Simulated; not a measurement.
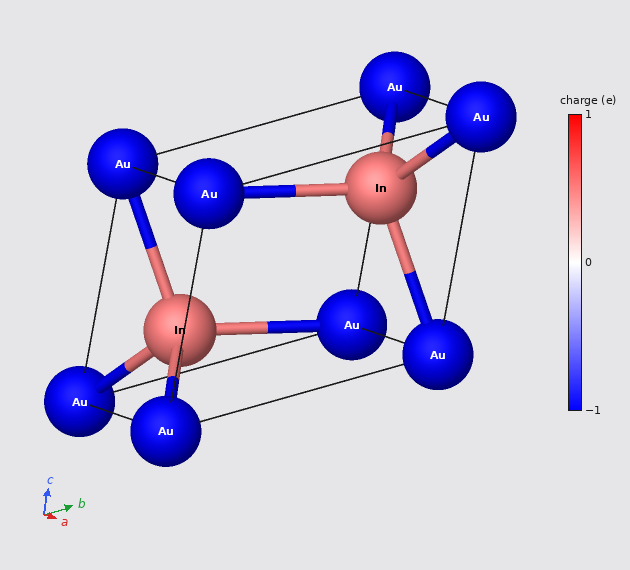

Ball-and-stick representation of a periodic structure, projected slightly off an axis. The parallelepiped is the simulation cell. The atoms of this In$_{2}$Au cell are coloured by their Bader charge.

Theory: DFT, PAW plane waves, PBE. Numerical settings: E_cut = 420 eV, Brillouin-zone sampling on a 9×9×9 mesh, Fermi-Dirac smearing of 0.012 eV, no spin polarisation.

Question: Interpret the colouring.

Answer: Most positive: In; most negative: Au. Charges: about In +0.5 e; Au -1.0 e.

The starting point was a generated cell, made by putting these elements into a known structure type (the compound may or may not exist in this form). This is the structure after a relaxation with DFT, PAW plane waves, PBE.

The run behind this (3 atoms in its input) needed 24 s of wall time on 2 threads (processor not recorded). The program was a development build.
